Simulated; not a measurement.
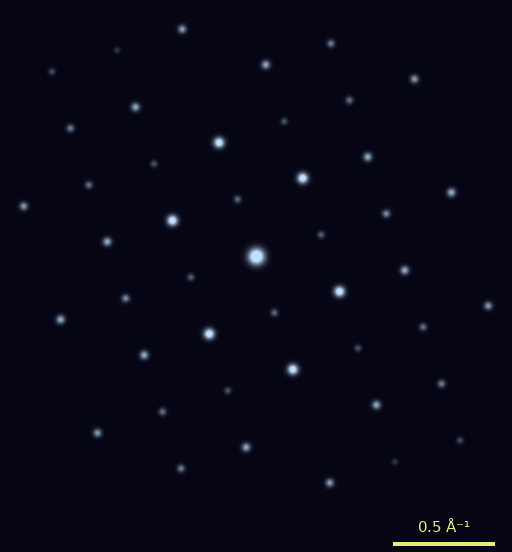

The pattern is a kinematic simulation for 200 kV electrons (no multiple scattering; isotropic B = 0.5 Å²).

Phase: PtSe₂, space group I4/mcm (No. 140), a = 5.888 Å, c = 6.764 Å. Structure: coordinates from a relaxation with DFT PBE, scalar-relativistic, plane waves, PAW; the starting structure was generated, so it need not be a known form of this composition.

```
Pt Se
1.0
     5.88798    0.00000    0.00000
     0.00000    5.88798    0.00000
     0.00000    0.00000    6.76357
Pt Se
4 8
Direct
  0.00000 0.00000 0.25000
  0.00000 0.00000 0.75000
  0.50000 0.50000 0.75000
  0.50000 0.50000 0.25000
  0.17847 0.67847 0.00000
  0.32153 0.17847 0.00000
  0.32153 0.82153 0.50000
  0.17847 0.32153 0.50000
  0.67847 0.17847 0.50000
  0.82153 0.67847 0.50000
  0.82153 0.32153 0.00000
  0.67847 0.82153 0.00000
```

> Measure the pattern against the scale bar and name the zone.

The spots form a rectangular net whose two shortest vectors correspond to d = 3.38 Å and 2.94 Å, 90.0° apart. They index as 0 0 2 and 0 2 0, so the zone axis is ±[100] (or an equivalent direction of <100>).

> Which reflections of this zone are missing, and why?

The lattice centring (I) removes all reflections that break h + k + l = 2n; a glide plane extinguishes reflections such as 0 1 -1, 0 1 1, 0 1 -3; reflections such as 0 0 6, 0 6 -2, 0 6 2 are allowed by the space group alone, but for these atoms absent or too weak to see.

> List the strongest reflections.

Strongest reflections with d > 0.85 Å, one of each family (|F|² from tabulated Gaussian fits of the electron scattering factors, times a small damping for the curvature of the Ewald sphere):

```tsv
hkl	d (Å)	I (strongest = 100)
0 2 2	2.220	100
0 0 4	1.691	93
0 6 0	0.981	21
0 4 2	1.350	20
0 2 6	1.053	19
0 6 4	0.849	13
```

The PBE cell relaxation behind this (6 atoms in its input) took 97 s on one thread (processor not recorded). The program was a development build.
